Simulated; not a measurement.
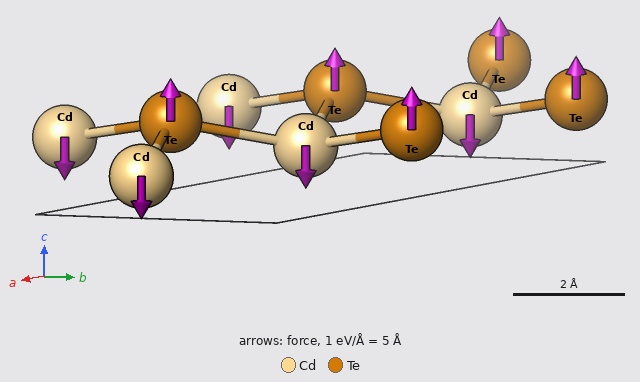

Starting geometry of a slab of composition CdTe with the computed forces as purple arrows. A ball-and-stick model of the 2 × 1 repeat of the cell, outlined in the plane, without the vacuum, seen from a free direction.

Theory: DFT PBEsol, scalar-relativistic, plane waves, PAW. Settings: plane-wave cutoff 420 eV; k-point mesh 6 × 6 × 1; occupations gaussian; smearing width 0.02 eV; no spin polarisation; cell and atoms relaxed; force threshold 0.005 eV/Å; at most 80 steps.

### What follows when this structure is relaxed?

It isn't relaxed: the largest force vector, on Cd atoms, is 0.16 eV/Å. Measured relative to the changing cell, the final displacements run against the starting forces (cosine between the two patterns −1.00). The largest moves relative to the cell and the layer's centre, 0.052 Å, are those of Cd and Te atoms. By element the largest moves are Cd 0.052 Å, Te 0.052 Å. In the plane the drawn cell goes a 8.958 → 9.277 Å (+3.6 %), b 4.479 → 4.638 Å (+3.6 %). Some distances before and after: Cd–Te 2.651 → 2.721 Å. After 4 accepted moves (5 points after the start) the energy has fallen by 66.8 meV per cell of the calculation. Largest force component: 0.16 eV/Å at the start, 0.001 eV/Å at the end. The SCF was repeated once at an unchanged geometry on a basis and grid sized afresh for the cell, which shifted the energy by 0.7 meV per cell of the calculation at most. The program noted that it reset the height of the cell.

Timing: a run of the PBEsol cell relaxation behind this (2 atoms in its input) took 28 s (wall time) on 4 threads of Arm Neoverse N1, with a peak memory of 0.71 GiB. Launch command: `dft run input.yaml --threads 4 --pin off --max-ram 11264MiB --backend cpu --events-out ev --progress --plain --runs-dir out`. The host was shared, so the time is rough. The program was a development build.
